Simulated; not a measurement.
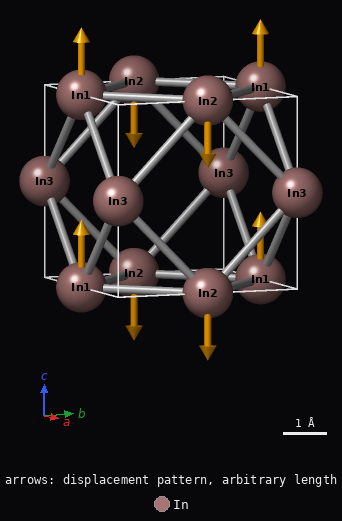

One vibrational mode of crystalline In (a generated structure) at the zone centre. The orange arrows are the displacements of the atoms (eigenvector over the root of the mass), of arbitrary overall length and sign. Style: ball-and-stick. Shown: the cell of the calculation, slightly off an axis.

The calculation used DFT PBE, scalar-relativistic, plane waves, PAW. Set-up: plane-wave cutoff 420 eV; k-point mesh 10 × 10 × 10; occupations fermi dirac; smearing width 0.15 eV; no spin polarisation.

The frequencies depend somewhat on the k-mesh and the smearing.

### Describe the mode and give its frequency.

This is the T₂u mode (triply degenerate; one member of the set is drawn) at 5.7 meV, the lowest optical level, silent by symmetry (neither infrared- nor Raman-active). All motion is along c; atoms of one kind move against one another, with no net shift of their sublattice.

The PBE phonon run behind this took 17 min on one thread of Intel Xeon at 2.5 GHz (Skylake/Cascade Lake), with a peak memory of 1.5 GiB. The host was shared, and the program was a development build.
